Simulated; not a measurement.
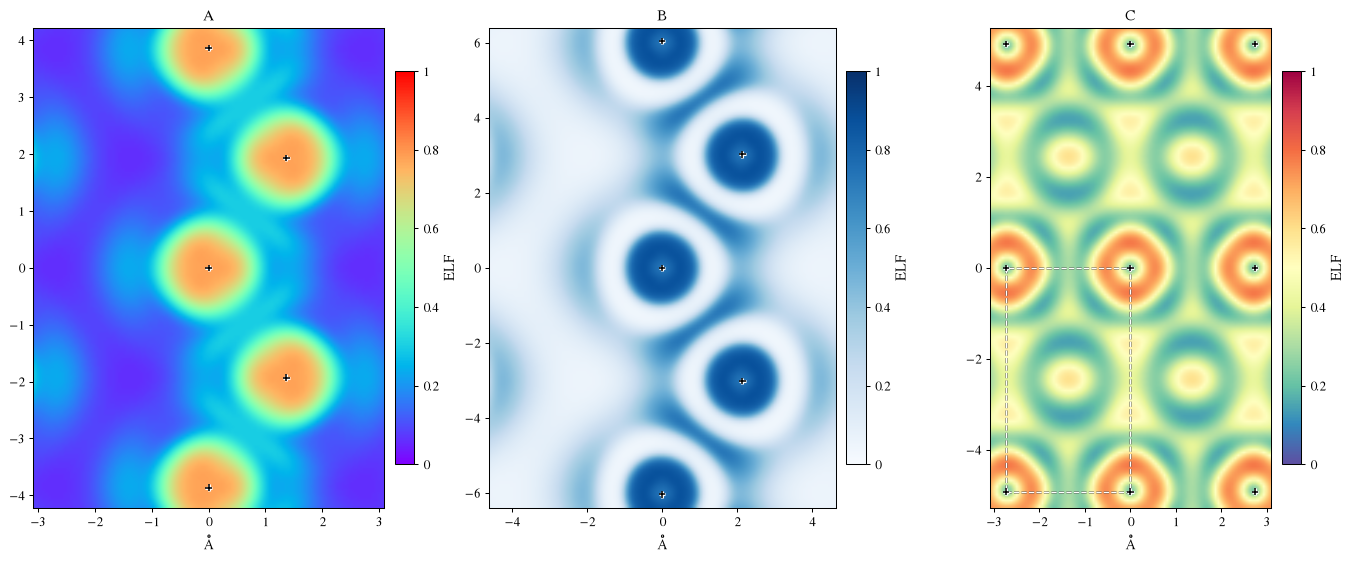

The electron localisation function of 3 systems, each on a plane through atoms (crosses mark nuclei in the plane).

The calculation used DFT, r2SCAN, plane waves (500 eV) with PAW, scalar-relativistic.

System 1: Ca, the (110) plane of the conventional cell. Space group Fd-3m; set up as Ca, diamond; a generated structure, not necessarily the stable one; changed on purpose from its base cell (volume × 0.96).

System 2: Mo, the (100) plane of the conventional cell. Space group P6₃/mmc; set up as Mo, hcp; a generated structure, not necessarily the stable one; computed without spin polarisation.

```
CELL_PARAMETERS angstrom
2.73844 0.00000 0.00000
-1.36922 2.37156 0.00000
0.00000 0.00000 4.91911
ATOMIC_POSITIONS crystal
Mo 0.33333 0.66667 0.25000
Mo 0.66667 0.33333 0.75000
```

System 3: Rh, the (011) plane of the conventional cell. Space group Fd-3m; set up as Rh, diamond; a generated structure, not necessarily the stable one; a base cell at its own volume; computed without spin polarisation.

```cif
data_structure
_symmetry_space_group_name_H-M 'P 1'
_symmetry_Int_Tables_number 1
_cell_length_a 5.4648
_cell_length_b 5.4648
_cell_length_c 5.4648
_cell_angle_alpha 90.000
_cell_angle_beta 90.000
_cell_angle_gamma 90.000
_cell_volume 163.20
loop_
_atom_site_label
_atom_site_type_symbol
_atom_site_fract_x
_atom_site_fract_y
_atom_site_fract_z
_atom_site_occupancy
Rh1 Rh 0.75000 0.25000 0.25000 1
Rh2 Rh 0.25000 0.75000 0.25000 1
Rh3 Rh 0.25000 0.25000 0.75000 1
Rh4 Rh 0.75000 0.75000 0.75000 1
Rh5 Rh 0.50000 0.00000 0.00000 1
Rh6 Rh 0.00000 0.50000 0.00000 1
Rh7 Rh 0.00000 0.00000 0.50000 1
Rh8 Rh 0.50000 0.50000 0.50000 1
```

Question: Which map belongs to which system?

Answer: Panel A is system 3, Rh: the plane holds Rh. Rh–Rh (2.37 Å): the ELF is about 0.30 at the midpoint: no localised pair shows between them. Panel B is system 1, Ca: the plane holds Ca. Ca–Ca (3.70 Å): the ELF peaks at about 0.70 between the atoms. Panel C is system 2, Mo: the plane holds Mo. Mo–Mo (2.74 Å): the ELF is about 0.30 at the midpoint; no shared electron pair shows on this line.

Timing: 3 timed runs behind this (inputs of 2 atoms) needed 8.5 to 21 s of wall time each, on one thread of Intel Xeon Platinum 8259CL (Skylake/Cascade Lake). Launch command: `dft run input.yaml --threads 1 --pin off --max-ram 3584MiB --backend cpu --events-out ev --progress --plain --runs-dir out`. The hosts were shared with other jobs. The program was a development build.
